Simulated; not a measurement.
AlN: geometry relaxation (part 2 of 2)

The same run, continued: AlN (slab, 4 atoms in the cell); DFT, PBE, PAW with the program's default frozen-core files, scalar-relativistic, no spin polarisation; cutoff 420 eV, 10×6×1 k-mesh, Fermi–Dirac smearing of 0.02 eV. It belongs to a series of runs on one base structure; here: atoms relaxed, PAW files.

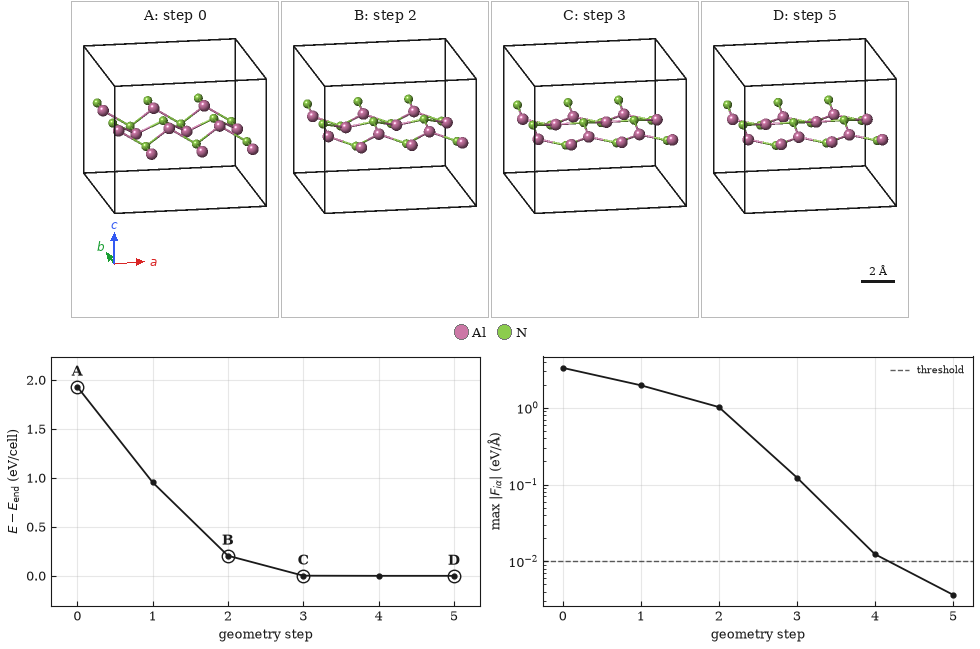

Figure 1. Frames of the relaxation (ball-and-stick view of the 3 × 2 repeat of the cell, with the vacuum cut short, seen slightly off an axis) above the curves, on which the letters mark them (the first geometry is step 0 here and step 1 in the log).

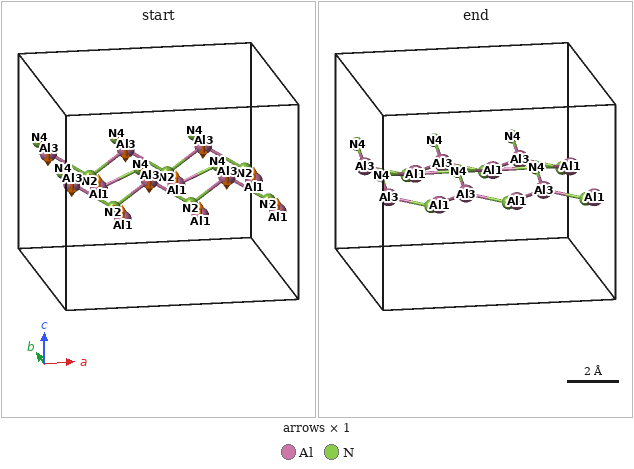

Figure 2. Before (left) and after (right) the relaxation, at one scale (ball-and-stick view of the 3 × 2 repeat of the cell, with the vacuum cut short, seen slightly off an axis). The orange arrows give the displacements, at true length. The largest moves, 0.59 Å, are those of Al1 and Al3. By element the largest moves are Al 0.59 Å, N 0.14 Å. The lattice vectors keep their values. Distances before and after: Al1–N2 1.915 → 1.772 Å, Al1–N4 1.902 → 1.777 Å. Among the angles that change: N4–Al1–N4 110.7° → 123.5°, Al1–N4–Al1 110.7° → 123.5°, N2–Al1–N4 108.2° → 118.2°. Over 5 geometry steps the energy falls by 1.931 eV per cell of the calculation. Largest force component: 3.3 eV/Å at the start, 0.0037 eV/Å at the end. (Atoms are counted from 1 in the order of the input.)

```
WARN: The output density's exchange-correlation potential varies sharply where the density is thin. Do not read a vacuum level from v_tot or v_xc, or from such a field of the output density. On a cell that repeats whose density bears no net charge and no dipole along the vacuum's axis use v_es (v_loc + v_h of the components); under efield.dipole_correction with no amplitude use v_es + v_field, which holds any external_charges[].barrier, or the levels of the report's work_function block, which leave it out; under a non-zero efield.amplitude the vacuum is tilted and has no level; on a cell that repeats and bears such a dipole with no correction it is tilted too, and efield.dipole_correction with no amplitude gives each side of its ramp a level where efield: is served; in a cell that repeats whose density bears a net charge (total_charge, or a fill off its count) it is curved and has none; of a slab under crystal.periodic whose density bears no net charge use v_es, which has a level on each side, short of where the two are joined; of another it falls or rises all the way out and has none; of a slab beside external_charges read slab_vacuum_level instead, which it has where they leave it neutral. The grid or the basis barely resolves most such structure, and the values can differ between equally converged runs; as a rule a tighter scf.convergence.dr2_threshold does not remove it. Where the density itself ripples (under the LDA too) a higher basis.ecutwfc lessens it. The files hold the spikes' plane waves up to the density's cutoff. Files: v_tot_of_output_density and the like, and their columns of v_z.tsv (output.write_potential); v_xc_of_output_density and the like, and their columns of v_comp_z.tsv (output.write_potential_components). Measured: with its Gaussian average of σ = 0.25 Å subtracted twice, the exchange-correlation potential is over 0.1 eV at 8 of the grid points where the equally averaged density (valence and model cores) is under 1e-3 e/Å³, and 0.116 eV at the most among them, at an averaged density of 1.9e-7 e/Å³. The input density's (outcome.potential() and, of a run that writes arrays, v_tot and v_xc) is over 0.1 eV, so measured, at 6 points of its own thin density, 0.127 eV at the most. See output.write_potential in the manual, Limitations
SCF converged after 6 iterations
Free energy (F): -1846.139585 eV
Harris-Foulkes:  -1846.139585 eV  (|F-HF|=1.19e-9)
Internal energy: -1846.139585 eV  (E = F + TS)
E sigma→0 (E₀):  -1846.139585 eV
Fermi energy:    -2.148796 eV
Dipole field:    D = 0.000023 V/Å  (p = 0.000033 e·Å, saw-weighted, corrected)
Work function:   Φ+ = 4.1383 eV   Φ− = 4.1387 eV
Levels:          The Fermi level and band energies are counted from a zero that moves with the ramp; work functions are not
--- Per-component energies (eV) ---
  E_band       = -133.410568
  E_kinetic    = 315.708997
  E_local      = -3724.142645  (includes V_loc(G=0)·N_el)
  E_nonlocal   = 113.175386
  E_hartree    = 1710.844023
  E_xc         = -201.441092
  E_vxc        = -212.610028  (∫ρ·V_xc dr)
  E_paw        = -1191.042704  (= ΣΔE_a)
  E_vpaw       = -47.228927  (= ΣTr[D̂ρ^β])
  E_aug_tail   = 0.000192  (compensation charges beyond the density's cutoff)
  E_efield     = 0.000000  (sawtooth field / dipole correction)
  E_vefield    = 0.000000  (∫n·V_field dr)
  E_ewald      = 1130.758257
  E_smearing   = -0.000000  (= −TS)
  E_closure    = -0.000000  (closes the sum)
  Σ components = -1846.139585   (vs F -1846.139585, Δ=0.00e0)
--- Forces (eV/Å), atoms counted from 1 ---
  atom   1  Al     0.00000000    -0.00137935     0.00013054
  atom   2  N      0.00000000     0.00366565     0.00077350
  atom   3  Al     0.00000000     0.00044901     0.00009493
  atom   4  N      0.00000000    -0.00274750    -0.00106318
  max |Σ_I F_I| component: 6.42e-5 eV/Å
--- Stress (GPa, compression-positive) ---
        1.995480       0.000000       0.000000
        0.000000       3.471355      -0.001534
        0.000000      -0.001534      -0.000044
  P = ⅓ Tr σ = 1.8223 GPa (18.223 kbar)
--- Band table (eV; the first three rows and the last of 24) ---
  k-point 0: bands = ["-17.4929", "-15.8679", "-8.1759", "-5.9063", "-5.3029", "-4.4114", "-4.4023", "-3.8657", "-0.6186", "1.5171", "1.9824", "2.3473"]
  k-point 1: bands = ["-17.4052", "-16.0072", "-7.9711", "-5.7503", "-5.2501", "-4.9167", "-4.4795", "-3.8174", "-0.3200", "1.5971", "2.1526", "2.3177"]
  k-point 2: bands = ["-17.1540", "-16.3572", "-7.4243", "-5.7882", "-5.3116", "-5.1015", "-4.6582", "-4.1154", "0.3357", "1.5733", "2.3300", "2.6441"]
  k-point 23: bands = ["-16.0018", "-16.0016", "-8.5573", "-8.5573", "-4.8412", "-4.8409", "-4.0029", "-4.0026", "1.8879", "1.8882", "3.1918", "3.1922"]
--- Relaxed structure (6 steps of the walk, 6 accepted, 0 SCFs on fresh bases) ---
  F+E_penalty+E_count = -1846.13958532 eV   max|allowed force component| = 3.669e-3 eV/Å
  atoms:
    - { symbol: Al, position: [0.75, 0.08036379496114689, 0.5075100240335175] }
    - { symbol: N, position: [0.75, 0.4196219588268879, 0.4784425846285055] }
    - { symbol: Al, position: [0.25, 0.5803582810449563, 0.49249178313693526] }
    - { symbol: N, position: [0.25, 0.9196559651670091, 0.5215556082010416] }
```

**File rho_z.tsv**
```
# z_ang	rho[e/angstrom^3]
# format = dft-planar-average/11
# lattice	3.130157848	0.000000000	0.000000000
# lattice	0.000000000	5.018109599	0.000000000
# lattice	0.000000000	0.000000000	16.903600000
# sites	4
# site	13	2.347618386	0.403274331	8.578746442
# site	7	2.347618386	2.105708979	8.087402074
# site	13	0.782539462	2.912301461	8.324884105
# site	7	0.782539462	4.614934426	8.816167379
0.000000	1.742679e-7
0.140863	-1.445484e-7
0.281727	1.685801e-7
0.422590	-1.270777e-7
0.563453	1.433068e-7
0.704317	-9.505305e-8
0.845180	1.034971e-7
0.986043	-4.917236e-8
1.126907	5.575521e-8
1.267770	8.046435e-9
1.408633	2.990771e-9
1.549497	6.607800e-8
1.690360	-4.635347e-8
1.831223	1.313342e-7
1.972087	-7.906138e-8
2.112950	1.891913e-7
2.253813	-8.993047e-8
2.394677	2.720986e-7
2.535540	-3.737548e-8
2.676403	3.738641e-7
2.817267	9.467423e-8
2.958130	6.090719e-7
3.098993	4.725679e-7
3.239857	1.071813e-6
3.380720	1.226691e-6
3.521583	2.208380e-6
3.662447	3.081296e-6
3.803310	4.732452e-6
3.944173	6.950110e-6
4.085037	1.062926e-5
4.225900	1.615238e-5
4.366763	2.398762e-5
4.507627	3.612869e-5
4.648490	5.439722e-5
4.789353	8.261004e-5
4.930217	1.233452e-4
5.071080	1.852603e-4
5.211943	2.784395e-4
5.352807	4.199803e-4
5.493670	6.286425e-4
5.634533	9.418360e-4
5.775397	1.413955e-3
5.916260	2.127077e-3
6.057123	3.192081e-3
6.197987	4.795084e-3
6.338850	7.224877e-3
6.479713	1.090937e-2
6.620577	1.646428e-2
6.761440	2.486022e-2
6.902303	3.756537e-2
7.043167	5.668101e-2
7.184030	8.522624e-2
7.324893	1.272796e-1
7.465757	1.874069e-1
7.606620	2.683420e-1
7.747483	3.623580e-1
7.888347	4.501225e-1
8.029210	5.174890e-1
8.170073	5.624282e-1
8.310937	5.883668e-1
8.451800	5.971939e-1
8.592663	5.883649e-1
8.733527	5.624234e-1
8.874390	5.174810e-1
9.015253	4.501115e-1
9.156117	3.623454e-1
9.296980	2.683312e-1
9.437843	1.874001e-1
9.578707	1.272763e-1
9.719570	8.522497e-2
9.860433	5.668086e-2
10.001297	3.756574e-2
10.142160	2.486078e-2
10.283023	1.646486e-2
10.423887	1.090988e-2
10.564750	7.225305e-3
10.705613	4.795428e-3
10.846477	3.192347e-3
10.987340	2.127278e-3
11.128203	1.414104e-3
11.269067	9.419458e-4
11.409930	6.287226e-4
11.550793	4.200381e-4
11.691657	2.784807e-4
11.832520	1.852900e-4
11.973383	1.233663e-4
12.114247	8.262493e-5
12.255110	5.440757e-5
12.395973	3.613602e-5
12.536837	2.399275e-5
12.677700	1.615599e-5
12.818563	1.063170e-5
12.959427	6.951842e-6
13.100290	4.733630e-6
13.241153	3.082148e-6
13.382017	2.208929e-6
13.522880	1.227095e-6
13.663743	1.072079e-6
13.804607	4.727667e-7
13.945470	6.091988e-7
14.086333	9.476157e-8
14.227197	3.739320e-7
14.368060	-3.734053e-8
14.508923	2.721432e-7
14.649787	-8.992819e-8
14.790650	1.892278e-7
14.931513	-7.907608e-8
15.072377	1.313685e-7
15.213240	-4.637863e-8
15.354103	6.611221e-8
15.494967	2.961123e-9
15.635830	8.077961e-9
15.776693	5.572573e-8
15.917557	-4.914363e-8
16.058420	1.034711e-7
16.199283	-9.503136e-8
16.340147	1.432885e-7
16.481010	-1.270634e-7
16.621873	1.685706e-7
16.762737	-1.445448e-7
```

**Trajectory as extended XYZ (Å, eV, eV/Å), 6 frames, from step=1 to step=6**
```
4
Lattice="3.1302 0.0000 0.0000 0.0000 5.0181 0.0000 0.0000 0.0000 16.9036" Properties=species:S:1:pos:R:3:forces:R:3 step=1 energy=-1844.20847
Al    2.3476    0.2973    8.0000    0.0000   0.5908   3.3237
N     2.3476    2.2118    8.0000    0.0000  -0.5909   1.6507
Al    0.7825    2.8063    8.9036    0.0000   0.5913  -3.3232
N     0.7825    4.7208    8.9036    0.0000  -0.5912  -1.6507
4
Lattice="3.1302 0.0000 0.0000 0.0000 5.0181 0.0000 0.0000 0.0000 16.9036" Properties=species:S:1:pos:R:3:forces:R:3 step=2 energy=-1845.18435
Al    2.3476    0.3227    8.1930    0.0000   0.7515   1.9663
N     2.3476    2.1864    7.9621    0.0000  -0.7498   1.3306
Al    0.7825    2.8317    8.7106    0.0000   0.7445  -1.9720
N     0.7825    4.6954    8.9415    0.0000  -0.7461  -1.3313
4
Lattice="3.1302 0.0000 0.0000 0.0000 5.0181 0.0000 0.0000 0.0000 16.9036" Properties=species:S:1:pos:R:3:forces:R:3 step=3 energy=-1845.93403
Al    2.3476    0.3851    8.3802    0.0000  -0.3898   1.0253
N     2.3476    2.1240    8.0373    0.0000   0.3842   0.5388
Al    0.7825    2.8935    8.5233    0.0000  -0.3569  -1.0175
N     0.7825    4.6336    8.8665    0.0000   0.3613  -0.5455
4
Lattice="3.1302 0.0000 0.0000 0.0000 5.0181 0.0000 0.0000 0.0000 16.9036" Properties=species:S:1:pos:R:3:forces:R:3 step=4 energy=-1846.13799
Al    2.3476    0.4028    8.5609    0.0000  -0.1180   0.0867
N     2.3476    2.1061    8.0973    0.0000   0.1237  -0.0171
Al    0.7825    2.9118    8.3427    0.0000  -0.1144  -0.0856
N     0.7825    4.6155    8.8064    0.0000   0.1087   0.0126
4
Lattice="3.1302 0.0000 0.0000 0.0000 5.0181 0.0000 0.0000 0.0000 16.9036" Properties=species:S:1:pos:R:3:forces:R:3 step=5 energy=-1846.13955
Al    2.3476    0.4030    8.5760    0.0000  -0.0103   0.0085
N     2.3476    2.1062    8.0907    0.0000   0.0052  -0.0054
Al    0.7825    2.9119    8.3276    0.0000  -0.0075  -0.0084
N     0.7825    4.6151    8.8129    0.0000   0.0123   0.0057
4
Lattice="3.1302 0.0000 0.0000 0.0000 5.0181 0.0000 0.0000 0.0000 16.9036" Properties=species:S:1:pos:R:3:forces:R:3 step=6 energy=-1846.13958
Al    2.3476    0.4033    8.5787    0.0000  -0.0014   0.0001
N     2.3476    2.1057    8.0874    0.0000   0.0037   0.0008
Al    0.7825    2.9123    8.3249    0.0000   0.0004   0.0001
N     0.7825    4.6149    8.8162    0.0000  -0.0027  -0.0011
```

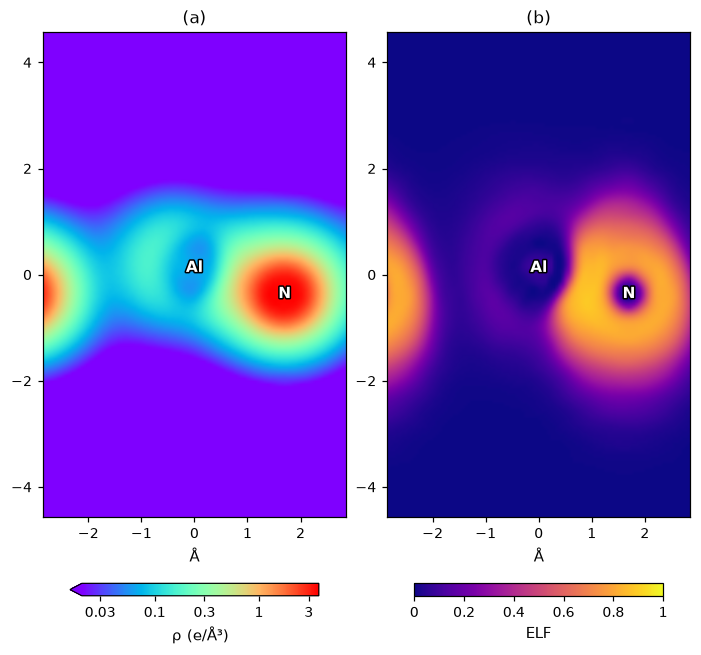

Figure 3. (a) valence electron density; (b) ELF on the (100) plane of the calculation cell, a cut from vacuum to vacuum. The section cuts through Al and N sites. Al–N (1.77 Å): the density is about 0.83 e/Å³ at the midpoint; the ELF is about 0.85 at the midpoint. The density dies away to nearly zero in the vacuum. The fields are those of the smooth PAW valence density.

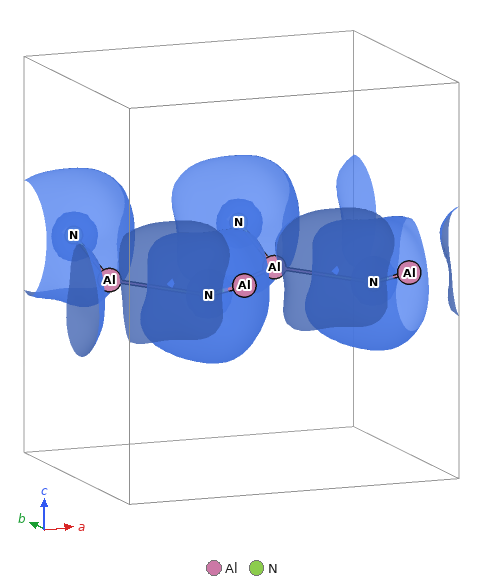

Figure 4. Isosurface of the ELF at 0.65 (blue), seen slightly off an axis. Core shells and regions of very low density are left out. Sticks mark near contacts. Counts are for one cell; the picture repeats the cell along the surface.  Values along some short contacts: Al–N (1.77 Å): the ELF is about 0.85 at the midpoint.

The run was set up as follows.

**Input**
```yaml
crystal:
  lattice:
    - [3.1301578475, 0.0, 0.0]
    - [0.0, 5.0181095988, 0.0]
    - [0.0, 0.0, 16.9036]
  atoms:
    - { symbol: Al, position: [0.75, 0.059240306, 0.4732720032] }
    - { symbol: "N", position: [0.75, 0.440759694, 0.4732720032] }
    - { symbol: Al, position: [0.25, 0.559240306, 0.5267279968] }
    - { symbol: "N", position: [0.25, 0.940759694, 0.5267279968] }
kpoints:
  mp_grid: { grid: [10, 6, 1] }
scf:
  occupations: { method: fermi_dirac, width: 0.02 }
hamiltonian:
  xc: pbe
  pseudopotentials: { kind: paw }
output:
  forces: true
  stress: true
  eigenvalues: true
  write_density: true
  write_potential: true
  elf: true
  volumetric_format: npy
relax:
  f_tol: 0.01
  max_steps: 40
efield:
  axis: 3
  amplitude: 0
  dipole_correction: true
```

Run as:
```bash
dft run input.yaml --threads 1 --pin off --max-ram 3584MiB --backend cpu --events-out ev --progress --plain --runs-dir out
```

**Summary**

| quantity | value |
| --- | --- |
| outcome | converged |
| electrons treated | 16 |
| free energy | −1846.1396 eV |
| Fermi energy | −2.149 eV |
| gap on the k-point mesh | 3.08 eV |
| final volume | 265.51 Å³ |
| largest force (length of the vector) at the end | 0.004 eV/Å |
| hardware | 1 thread of AMD EPYC (Zen 3), 32 GiB of memory available, shared host |
| wall time | 47 s |
| peak memory | 0.49 GiB |

**Remarks**

Warnings of the run: the SCF threshold is looser than advised for the printed stress; the exchange-correlation potential is rough where the density is thin.
